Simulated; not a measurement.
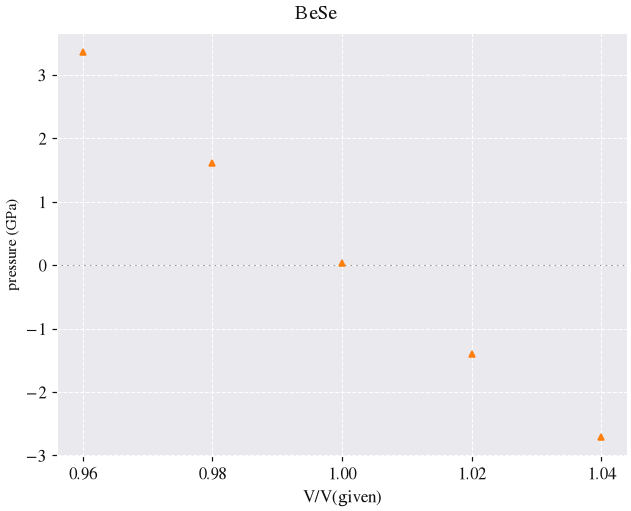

The figure shows the pressure against V/V(given) for BeSe, space group F-43m (No. 216) (cell built by us, not taken from a database).

Cell as given: a = 3.661 Å, b = 3.661 Å, c = 3.661 Å, α = 60.00°, β = 60.00°, γ = 60.00°; 2 atoms.

Computed with an electronic-structure code: periodic Kohn-Sham DFT of a crystal at fixed atoms, scaled to the stated factor times the given cell; pressure positive in compression. Level: PBE.

```
       setting            value
        method  frozen-core PAW
    relativity           scalar
        k mesh         14×14×14
   occupations      Fermi–Dirac
smearing width          0.05 eV
   wave cutoff           420 eV
       PAW set           soft_2
```

V(given) is 17.34 Å³/atom.

Tabulate the plotted points.

| V/V(given) | pressure (GPa) |
| --- | --- |
| 0.96 | 3.355 |
| 0.98 | 1.611 |
| 1.00 | 0.030 |
| 1.02 | −1.404 |
| 1.04 | −2.705 |

Run times: 5 timed runs behind this (inputs of 2 atoms) took 4.3 to 21 s of wall time each (median 4.9 s), on one thread (processor not recorded). The program was a development build.
